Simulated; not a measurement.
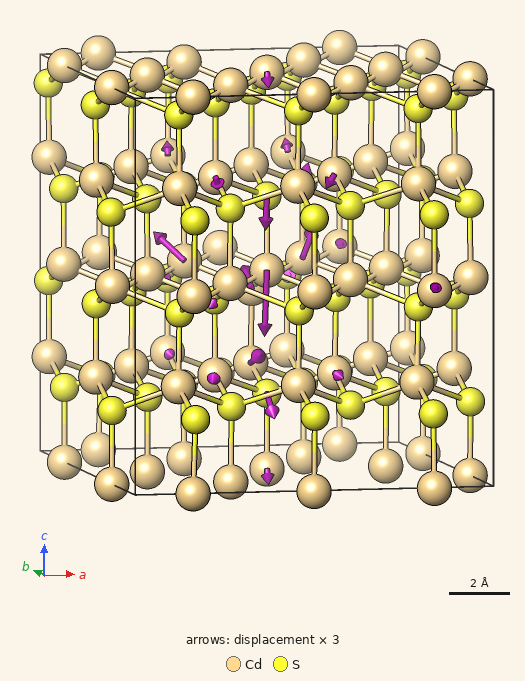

A relaxation of a defect cell of composition Cd$_{49}$S$_{47}$. The starting structure is drawn; purple arrows show the displacements, 3 times their true length.

Style: ball-and-stick. Shown: the cell of the calculation (origin shifted), slightly off an axis.

These are results of DFT, PBEsol, PAW, plane waves, not measurements. (plane-wave cutoff 420 eV; k-point mesh 1 × 1 × 1; mesh shifted by (0.25, 0.25, 0.25); no spin polarisation; atoms relaxed in a fixed cell; force threshold 0.03 eV/Å; at most 80 steps)

Which element moves most?

Answer. Cadmium: up to 0.77 Å, against 0.45 Å for sulfur.

What did the optimiser do to the structure, and how much energy did it gain?

Answer. The energy falls by 1.514 eV per cell of the calculation in 9 geometry steps. Largest force component: 1.5 eV/Å at the start, 0.012 eV/Å at the end. A Cd atom moves most: 0.77 Å along −c. By element the largest moves are Cd 0.77 Å, S 0.45 Å. The lattice vectors keep their values. Among the contacts that change: Cd–S 2.508 → 2.868 Å, Cd–Cd 2.518 → 2.766 Å, Cd–Cd 2.531 → 2.752 Å, Cd–Cd 2.508 → 2.713 Å. Among the angles between lasting bonds that change: Cd–Cd–Cd 110.6° → 66.3°, Cd–Cd–S 107.3° → 139.9°, Cd–Cd–S 109.2° → 86.7°.

Run time: the PBEsol relaxation behind this (96 atoms in its input) needed 15 s of wall time on one NVIDIA GB200 GPU, with 8 threads of Arm Neoverse V2. Command: `dft run in.yaml --threads 8 --pin off --max-ram 118750MiB --runs-dir r --events-out ev --progress --plain --backend cuda --devices 0, --max-vram 170GiB`. The host was shared, so the time is rough. The program was a development build.
